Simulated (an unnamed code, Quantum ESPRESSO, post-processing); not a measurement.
# Gate doping of 1T-GeCl2, 1 layer, part 4 of 7

How rigid are the bands of 1T-GeCl2, 1 layer under field-effect doping?

Quantum ESPRESSO 7.5; plane-wave DFT, LDA, GBRV ultrasoft pseudopotentials; geometry by the unnamed code with PAW datasets.

So far. Step 3 (SCF with pw.x: neutral sheet, no gate): The run needed 13 iterations to bring the estimated error under 1e-07 Ry. Step 6 (Bands along a path: neutral sheet, no gate): Along this path the valence top lies at K and the conduction bottom at Γ.

## (7) Self-consistent run: charge -0.016 e against a gate

gate = .true. adds a charged plate at zgate that balances tot_charge; a barrier (block_1 to block_2, block_height) keeps the electrons off it, and dipfield leaves the far side free of field. Negative tot_charge adds electrons. The total energies that the log prints beside a gate are not used here.

Contents of g1.in:

```
&control
  prefix = 'g1'
  outdir = './out'
  pseudo_dir = './pseudo'
  calculation = 'scf'
  tprnfor = .true.
  tefield = .true.
  dipfield = .true.
  gate = .true.
/
&system
  ibrav = 0
  nat = 3
  ntyp = 2
  ecutwfc = 40
  ecutrho = 200
  occupations = 'smearing'
  smearing = 'fd'
  degauss = 0.004
  edir = 3
  emaxpos = 0.223885
  eopreg = 0.01
  eamp = 0.0
  zgate = 0.235885
  block = .true.
  block_1 = 0.154545
  block_2 = 0.317224
  block_height = 2.0
  tot_charge = -0.016
  nbnd = 20
/
&electrons
  conv_thr = 1e-07
  mixing_beta = 0.4
  electron_maxstep = 120
  mixing_mode = 'local-TF'
  startingpot = 'file'
/
ATOMIC_SPECIES
  Cl  35.4500  cl_lda_v1.4.uspp.F.UPF
  Ge  72.6300  ge_lda_v1.4.uspp.F.UPF
CELL_PARAMETERS angstrom
  3.93844603815693 0.00000000000000 0.00000000000000
  -1.96922301907847 3.41079432047808 -0.00000000000000
  0.00000000000000 0.00000000000000 24.58830051540000
ATOMIC_POSITIONS crystal
  Cl  0.666666666667 0.333333333333 0.440253082056
  Ge  0.000000000000 -0.000000000000 0.500000056772
  Cl  0.333333333333 0.666666666667 0.559746861172
K_POINTS automatic
  12 12 1 0 0 0
```

The run is started by

```
$ cp -r out/g0.save out/g1.save
$ OMP_NUM_THREADS=1 mpirun -n 4 pw.x -nk 4 -in g1.in > g1.out
```

Log:

```text
[banner, memory and clock lines left out]
Program PWSCF v.7.5 starts
[citation notice left out]

[...]
Message from routine setup:
[...]
bravais-lattice index     =            0
     lattice parameter (alat)  =       7.4426  a.u.
     unit-cell volume          =    2228.9768 (a.u.)^3
     number of atoms/cell      =            3
     number of atomic types    =            2
     number of electrons       =        28.02
     number of Kohn-Sham states=           20
     kinetic-energy cutoff     =      40.0000  Ry
     charge density cutoff     =     200.0000  Ry
     scf convergence threshold =      1.0E-07
     mixing beta               =       0.4000
     number of iterations used =            8  local-TF  mixing
     Exchange-correlation=  SLA  PZ   NOGX NOGC
                           (   1   1   0   0   0   0   0)

[...]
PseudoPot. # 1 for Cl read from file:
     ./pseudo/cl_lda_v1.4.uspp.F.UPF
     Pseudo is Ultrasoft + core correction, Zval =  7.0
     Generated by new atomic code, or converted to UPF format
     Using radial grid of  909 points,  6 beta functions with:
                l(1) =   0
                l(2) =   0
                l(3) =   1
                l(4) =   1
                l(5) =   2
                l(6) =   2
     Q(r) pseudized with  8 coefficients,  rinner =    1.300   1.300   1.300
                                                       1.300   1.300

     PseudoPot. # 2 for Ge read from file:
     ./pseudo/ge_lda_v1.4.uspp.F.UPF
     Pseudo is Ultrasoft + core correction, Zval = 14.0
     Generated by new atomic code, or converted to UPF format
     Using radial grid of  873 points,  6 beta functions with:
                l(1) =   0
                l(2) =   0
                l(3) =   1
                l(4) =   1
                l(5) =   2
                l(6) =   2
     Q(r) pseudized with  8 coefficients,  rinner =    1.400   1.400   1.400
                                                       1.400   1.400

     atomic species   valence    mass     pseudopotential
     Cl                7.00    35.45000     Cl( 1.00)
     Ge               14.00    72.63000     Ge( 1.00)

      6 Sym. Ops. (no inversion) found

                                    s                        frac. trans.

      isym =  1     identity

 cryst.   s( 1) = (     1          0          0      )
                  (     0          1          0      )
                  (     0          0          1      )

 cart.    s( 1) = (  1.0000000  0.0000000  0.0000000 )
                  (  0.0000000  1.0000000  0.0000000 )
                  (  0.0000000  0.0000000  1.0000000 )

      isym =  2     120 deg rotation - cryst. axis [0,0,1]

 cryst.   s( 2) = (     0          1          0      )
                  (    -1         -1          0      )
                  (     0          0          1      )

 cart.    s( 2) = ( -0.5000000 -0.8660254  0.0000000 )
                  (  0.8660254 -0.5000000  0.0000000 )
                  (  0.0000000  0.0000000  1.0000000 )

      isym =  3     120 deg rotation - cryst. axis [0,0,-1]

 cryst.   s( 3) = (    -1         -1          0      )
                  (     1          0          0      )
                  (     0          0          1      )

 cart.    s( 3) = ( -0.5000000  0.8660254  0.0000000 )
                  ( -0.8660254 -0.5000000  0.0000000 )
                  (  0.0000000  0.0000000  1.0000000 )

      isym =  4     inv. 180 deg rotation - cart. axis [1,0,0]

 cryst.   s( 4) = (    -1          0          0      )
                  (     1          1          0      )
                  (     0          0          1      )

 cart.    s( 4) = ( -1.0000000 -0.0000000  0.0000000 )
                  (  0.0000000  1.0000000  0.0000000 )
                  (  0.0000000  0.0000000  1.0000000 )

      isym =  5     inv. 180 deg rotation - cryst. axis [0,1,0]

 cryst.   s( 5) = (     1          1          0      )
                  (     0         -1          0      )
                  (     0          0          1      )

 cart.    s( 5) = (  0.5000000  0.8660254  0.0000000 )
                  (  0.8660254 -0.5000000  0.0000000 )
                  (  0.0000000  0.0000000  1.0000000 )

      isym =  6     inv. 180 deg rotation - cryst. axis [1,1,0]

 cryst.   s( 6) = (     0         -1          0      )
                  (    -1          0          0      )
                  (     0          0          1      )

 cart.    s( 6) = (  0.5000000 -0.8660254  0.0000000 )
                  ( -0.8660254 -0.5000000  0.0000000 )
                  (  0.0000000  0.0000000  1.0000000 )

[...]
number of k points=    19  Fermi-Dirac smearing, width (Ry)=  0.0040
[...]
Dense  grid:   106397 G-vectors     FFT dimensions: (  36,  36, 216)

     Smooth grid:    75937 G-vectors     FFT dimensions: (  30,  30, 192)

     Adding charged plate to compensate the charge of the system - add_gatefield
     see PRB 89, 245406 (2014), works only for 2D systems perpendicular to z
                                i.e. 3rd lattice vector is (0,0,c)

        prefactor of the potential in [Ha a.u.]:    -0.002096
               position of the gate within cell:     0.23589
         ion-gate + gate-gate contribution to the total energy:    -1.049587
                         gate-gate contribution:     0.000260

[...]
Dipole               -0.1234 Ry au,         -0.3136 Debye
[...]
total energy              =    -280.72406304 Ry
     estimated scf accuracy    <       0.00001311 Ry

     iteration #  6     ecut=    40.00 Ry     beta= 0.40
[...]
[...]
------------------
[...]
negative rho (up, down):  3.057E-02 0.000E+00

[...]
Dipole               -0.1228 Ry au,         -0.3122 Debye
[...]
total energy              =    -280.72406173 Ry
     estimated scf accuracy    <       0.00000480 Ry

[...]
iteration #  9     ecut=    40.00 Ry     beta= 0.40
[...]
[...]
------------------
[...]
negative rho (up, down):  2.970E-02 0.000E+00

[...]
Dipole               -0.1352 Ry au,         -0.3435 Debye
[...]
total energy              =    -280.72405137 Ry
     estimated scf accuracy    <       0.00000123 Ry

     iteration # 10     ecut=    40.00 Ry     beta= 0.40
[...]
[...]
------------------
[...]
negative rho (up, down):  2.965E-02 0.000E+00

[...]
Dipole               -0.1365 Ry au,         -0.3469 Debye
[...]
total energy              =    -280.72405163 Ry
     estimated scf accuracy    <       0.00000048 Ry

     iteration # 11     ecut=    40.00 Ry     beta= 0.40
[...]
[...]
------------------
[...]
negative rho (up, down):  2.957E-02 0.000E+00

[...]
Dipole               -0.1367 Ry au,         -0.3474 Debye
[...]
total energy              =    -280.72405144 Ry
     estimated scf accuracy    <       0.00000027 Ry

     iteration # 12     ecut=    40.00 Ry     beta= 0.40
[...]
[...]
------------------
[...]
negative rho (up, down):  2.956E-02 0.000E+00

[...]
Dipole               -0.1373 Ry au,         -0.3490 Debye
[...]
End of self-consistent calculation

          k = 0.0000 0.0000 0.0000 (  9567 PWs)   bands (ev):

   -28.6943 -28.6943 -28.6914 -28.6880 -28.6880 -19.2670 -18.6066 -11.1927
    -6.5800  -6.5800  -6.4826  -6.4826  -6.4551  -5.5083  -2.3878  -0.8945
    -0.8945   1.9285   2.4703   2.8676

     occupation numbers
     1.0000   1.0000   1.0000   1.0000   1.0000   1.0000   1.0000   1.0000
     1.0000   1.0000   1.0000   1.0000   1.0000   1.0000   0.7892   0.0000
     0.0000   0.0000   0.0000   0.0000

          k = 0.0000 0.0962 0.0000 (  9563 PWs)   bands (ev):

   -28.6947 -28.6941 -28.6912 -28.6881 -28.6879 -19.2342 -18.5929 -11.2278
    -6.9234  -6.7353  -6.5856  -6.4440  -6.4015  -5.3059  -2.1665  -0.9624
    -0.8190   2.0349   2.5700   2.9628

     occupation numbers
     1.0000   1.0000   1.0000   1.0000   1.0000   1.0000   1.0000   1.0000
     1.0000   1.0000   1.0000   1.0000   1.0000   1.0000   0.0603   0.0000
     0.0000   0.0000   0.0000   0.0000

[...]
the Fermi energy is    -2.3160 ev

!    total energy              =    -280.72405150 Ry
     estimated scf accuracy    <       0.00000004 Ry
     smearing contrib. (-TS)   =      -0.00010510 Ry
     internal energy E=F+TS    =    -280.72394640 Ry

     The total energy is F=E-TS. E is the sum of the following terms:
     one-electron contribution =   -1271.24823932 Ry
     hartree contribution      =     644.82938751 Ry
     xc contribution           =     -75.81578919 Ry
     ewald contribution        =     422.56017574 Ry
     electric field correction =       0.00010629 Ry
     gate field correction     =      -1.04958742 Ry

     convergence has been achieved in  12 iterations

     negative rho (up, down):  2.956E-02 0.000E+00

     Forces acting on atoms (cartesian axes, Ry/au):

     atom    1 type  1   force =     0.00000000    0.00000000    0.01463019
     atom    2 type  2   force =     0.00000000    0.00000000    0.00155271
     atom    3 type  1   force =     0.00000000    0.00000000   -0.01618290
     The non-local contrib.  to forces
     atom    1 type  1   force =     0.00000000   -0.00000000    0.16670883
     atom    2 type  2   force =     0.00000000    0.00000000    0.00634097
     atom    3 type  1   force =     0.00000000    0.00000000   -0.17530573
     The ionic contribution  to forces
     atom    1 type  1   force =    -0.00000000    0.00000000  -28.06699562
     atom    2 type  2   force =     0.00000000   -0.00000000    0.00001860
     atom    3 type  1   force =     0.00000000   -0.00000000   28.06697702
     The local contribution  to forces
     atom    1 type  1   force =    -0.00000000    0.00000000   27.89022317
     atom    2 type  2   force =    -0.00000000    0.00000000   -0.05332282
     atom    3 type  1   force =     0.00000000   -0.00000000  -27.93191550
     The core correction contribution to forces
     atom    1 type  1   force =     0.00000000   -0.00000000   -0.00287564
     atom    2 type  2   force =     0.00000000   -0.00000000   -0.00030628
     atom    3 type  1   force =    -0.00000000    0.00000000    0.00305170
     The Hubbard contrib.    to forces
     atom    1 type  1   force =     0.00000000    0.00000000    0.00000000
     atom    2 type  2   force =     0.00000000    0.00000000    0.00000000
     atom    3 type  1   force =     0.00000000    0.00000000    0.00000000
     The SCF correction term to forces
     atom    1 type  1   force =     0.00000000    0.00000000   -0.00064420
     atom    2 type  2   force =     0.00000001    0.00000000   -0.00056416
     atom    3 type  1   force =    -0.00000000   -0.00000000   -0.00019231

     Gate contribution to forces:
     atom    1 type  1   force =    -0.00000000    0.00000000    0.01734727
     atom    2 type  2   force =    -0.00000000    0.00000000    0.02768279
     atom    3 type  1   force =    -0.00000000    0.00000000    0.01033554

     Total force =     0.021871     Total SCF correction =     0.000878

[...]
```

This step gave:

```
Fermi energy : -2.316 eV
```

The run needed 12 iterations to bring the estimated error under 1e-07 Ry.

## (8) Valence density

Contents of g1.rho.in:

```
&inputpp
  prefix = 'g1'
  outdir = './out'
  filplot = 'g1.rho.dat'
  plot_num = 0
/
```

The run is started by

```
$ OMP_NUM_THREADS=1 mpirun -n 4 pp.x -in g1.rho.in > g1.rho.out
```

This step gave:

```
electrons by integration : 28.02 e
```

The density integrates to 28.016 electrons, as the 28.02 of the input ask.

## (9) Potential by pp.x

The potential should show the barrier, the kink at the plate, the step of the dipole correction and a flat far side.

Contents of g1.pot.in:

```
&inputpp
  prefix = 'g1'
  outdir = './out'
  filplot = 'g1.pot.dat'
  plot_num = 11
/
```

The run is started by

```
$ OMP_NUM_THREADS=1 mpirun -n 4 pp.x -in g1.pot.in > g1.pot.out
```

Log:

```text
[banner, memory and clock lines left out]
Program POST-PROC v.7.5 starts
[citation notice left out]

[...]
./out/g1.save/

[...]
negative rho (up, down):  2.956E-02 0.000E+00

     Adding external electric field

     Computed dipole along edir(3) :
        Dipole               -0.1373 Ry au,         -0.3490 Debye
        Dipole field         -0.0008 Ry au,

        Potential amp.        0.0712 Ry
        Total length         46.0005 bohr

     Calling punch_plot, plot_num =  11

     Adding external electric field

     Computed dipole along edir(3) :
        Dipole               -0.1373 Ry au,         -0.3490 Debye
        Dipole field         -0.0008 Ry au,

        Potential amp.        0.0712 Ry
        Total length         46.0005 bohr

     Writing data to file  g1.pot.dat
     Message from routine chdens:
     namelist plot not found or invalid, exiting
```

The potential energy, planar mean oscillates, so the rows of the table below give means over windows of 2.5 Å about each position, cut where the curve ends. Its maxima inside the range that stand out by 2 % of the span (Å: eV): 5.5: 32.0, 11.5: -3.33, 13.1: -3.31. Its minima: 10.8: -10.0, 12.3: -6.85, 13.8: -9.97.

Electrostatic potential energy of an electron, with the sawtooth; zero at the Fermi level. The potential energy, planar mean by z; means over each step:

| z (Å) | potential energy, planar mean (eV) |
| --- | --- |
| 0.0 | 4.76 |
| 2.5 | 4.76 |
| 5.0 | 29.9 |
| 7.5 | 19.7 |
| 10.0 | -0.600 |
| 12.5 | -5.58 |
| 15.0 | 1.67 |
| 17.5 | 4.76 |
| 20.0 | 4.76 |
| 22.5 | 4.76 |

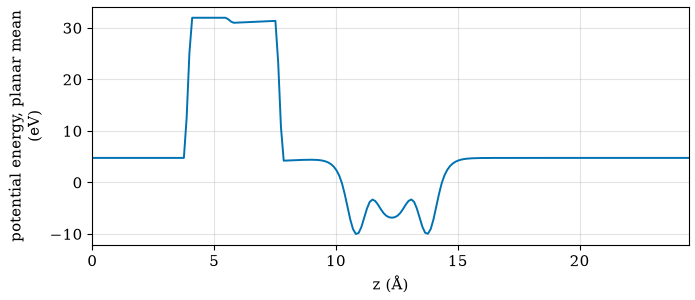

Potential energy, planar mean, plotted against z.

## (10) Induced charge

Planar mean against z:

| z (Å) | planar mean (e/Å³) |
| --- | --- |
| 5 | -9.9e-9 |
| 6 | -2.3e-7 |
| 7 | -5.3e-6 |
| 8 | -2.1e-5 |
| 9 | 1.6e-4 |
| 10 | 7.4e-4 |
| 11 | 3.2e-4 |
| 12 | -1.4e-4 |
| 13 | 1.5e-4 |
| 14 | 1.9e-5 |
| 15 | -1.8e-5 |
| 16 | -6.5e-7 |
| 17 | 7.8e-8 |
| 18 | 2.1e-8 |

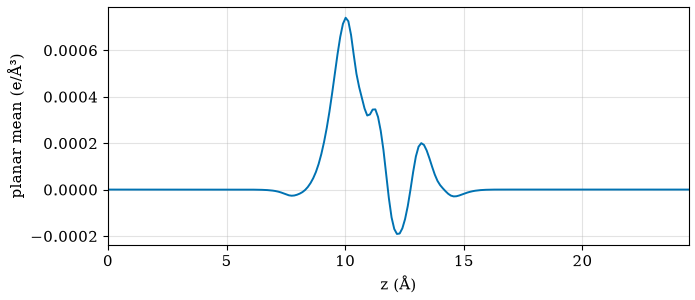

Planar mean against z.

Table of running integral, electrons below z by z:

| z (Å) | running integral, electrons below z (e/Å²) |
| --- | --- |
| 5.0 | -3.8e-9 |
| 7.5 | -8.7e-6 |
| 10.0 | 5.1e-4 |
| 12.5 | 0.00108 |
| 15.0 | 0.00120 |
| 17.5 | 0.00119 |
| 20.0 | 0.00119 |
| 22.5 | 0.00119 |

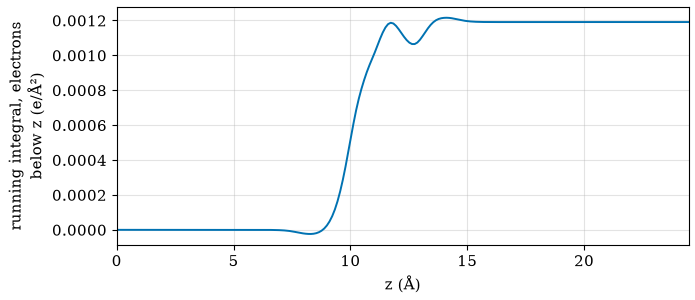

Running integral, electrons below z, plotted against z.

## (11) Self-consistent run: charge -0.048 e against a gate

g2.in, as its differences from the input of step 7:

```diff
@@ -1,3 +1,3 @@
 &control
-  prefix = 'g1'
+  prefix = 'g2'
   outdir = './out'
@@ -28,3 +28,3 @@
   block_height = 2.0
-  tot_charge = -0.016
+  tot_charge = -0.048
   nbnd = 20
```

The run is started by

```
$ cp -r out/g1.save out/g2.save
$ OMP_NUM_THREADS=1 mpirun -n 4 pw.x -nk 4 -in g2.in > g2.out
```

Log:

```text
[banner, memory and clock lines left out]
Program PWSCF v.7.5 starts
[...]
Message from routine setup:
[...]
number of electrons       =        28.05
     number of Kohn-Sham states=           20
     kinetic-energy cutoff     =      40.0000  Ry
     charge density cutoff     =     200.0000  Ry
[...]
number of k points=    19  Fermi-Dirac smearing, width (Ry)=  0.0040
[...]
Dense  grid:   106397 G-vectors     FFT dimensions: (  36,  36, 216)
[...]
The initial density is read from file :
[...]
negative rho (up, down):  2.959E-02 0.000E+00
[...]
Starting wfcs are   17 randomized atomic wfcs +    3 random wfcs
[...]
negative rho (up, down):  3.036E-02 0.000E+00
[...]
estimated scf accuracy    <       0.01868045 Ry
[...]
negative rho (up, down):  3.372E-02 0.000E+00
[...]
estimated scf accuracy    <       0.01049861 Ry
[...]
negative rho (up, down):  3.486E-02 0.000E+00
[...]
estimated scf accuracy    <       0.00075600 Ry
[...]
negative rho (up, down):  3.463E-02 0.000E+00
[...]
estimated scf accuracy    <       0.00011865 Ry
[...]
negative rho (up, down):  3.312E-02 0.000E+00
[...]
estimated scf accuracy    <       0.00006450 Ry
[...]
negative rho (up, down):  3.207E-02 0.000E+00
[...]
estimated scf accuracy    <       0.00003385 Ry
[...]
negative rho (up, down):  3.091E-02 0.000E+00
[...]
estimated scf accuracy    <       0.00002529 Ry
[...]
negative rho (up, down):  3.024E-02 0.000E+00
[...]
estimated scf accuracy    <       0.00001056 Ry
[...]
negative rho (up, down):  3.017E-02 0.000E+00
[...]
estimated scf accuracy    <       0.00000546 Ry
[...]
negative rho (up, down):  2.970E-02 0.000E+00
[...]
estimated scf accuracy    <       0.00000170 Ry
[...]
negative rho (up, down):  2.966E-02 0.000E+00
[...]
Total length         46.0005 bohr
[...]
estimated scf accuracy    <       0.00000011 Ry
[...]
negative rho (up, down):  2.956E-02 0.000E+00
[...]
Computed dipole along edir(3) :
[...]
Dipole               -0.4021 Ry au,         -1.0220 Debye
        Dipole field         -0.0023 Ry au,
        Potential amp.        0.2086 Ry
        Total length         46.0005 bohr
[...]
the Fermi energy is    -2.0233 ev
!    total energy              =    -282.54617696 Ry
     estimated scf accuracy    <       0.00000007 Ry
     smearing contrib. (-TS)   =      -0.00023667 Ry
     internal energy E=F+TS    =    -282.54594029 Ry
[...]
one-electron contribution =   -1271.91166072 Ry
     hartree contribution      =     645.78356130 Ry
     xc contribution           =     -75.83328186 Ry
     ewald contribution        =     422.56017574 Ry
     electric field correction =       0.00091151 Ry
     gate field correction     =      -3.14564626 Ry
     convergence has been achieved in  12 iterations
     negative rho (up, down):  2.956E-02 0.000E+00
[...]
Total force =     0.022134     Total SCF correction =     0.001574
[...]
```

Read from the output:

| Item | Value |
| --- | --- |
| Fermi energy | -2.023 eV |

(Continued in part 5 of 7.)

[Logs are printed without paths, hosts, clocks, repeated set-up lines and the standing remarks that a program may print on its own settings, such as how far it seeks lower states.]

[Hosts, paths, dates, database ids (printed as entryN), source tags and the programs' standing remarks are cut or masked in the printed files.]

[Maps of the electrostatic potential energy from the unnamed code leave out the sawtooth potential of an applied field or a dipole correction, so their vacuum need not be flat; planar profiles and work functions include it.]
